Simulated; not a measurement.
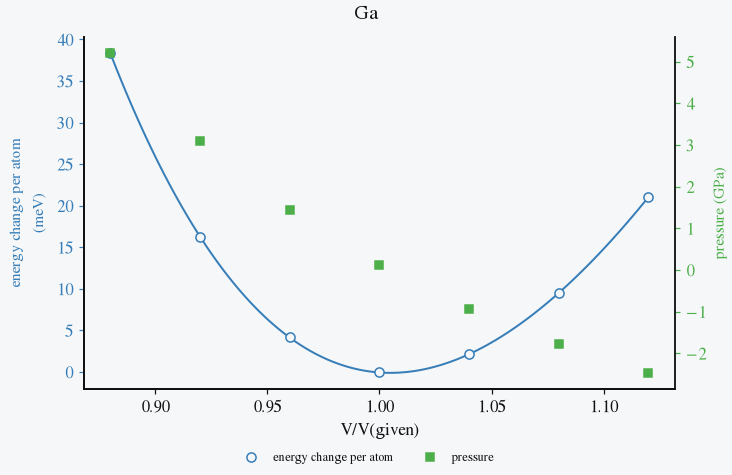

The picture above shows the energy change per atom and pressure against V/V(given) for Ga, space group Im-3m (No. 229).

Structure:
```
Ga
1.0
    -1.76312    1.76312    1.76312
     1.76312   -1.76312    1.76312
     1.76312    1.76312   -1.76312
Ga
1
Direct
  0.00000 0.00000 0.00000
```

Method: plane-wave DFT, scalar-relativistic PAW made under PBE with cores redone for the functional, no dispersion; the given relaxed cell is scaled uniformly, energy at zero smearing counts from the unscaled cell, pressure at the given Fermi-Dirac smearing is positive in compression. Level: BLYP, no spin polarisation.

- wave cutoff: 420 eV
- smearing width: 0.1 eV
- k mesh: 14×14×14

V(given) is 21.92 Å³/atom.

Question: How stiff is the solid, and where is its volume at rest?

Answer: A third-order Birch–Murnaghan fit gives V0 = 22.03 Å³/atom, B0 = 28.5 GPa and B′ = 4.4.

Question: Read off the course of the pressure.

Answer: It falls from 5.20 GPa at V/V(given) 0.88 to −2.47 GPa at 1.12, and changes sign near 1.00.

Cost: 7 timed runs behind this (BLYP equation of state) took 0.77 to 1.4 s of wall time each (median 1.1 s), on 2 threads of Intel Xeon Platinum 8488C (Sapphire Rapids). The hosts were shared, so the times are rough. The program was a development build.
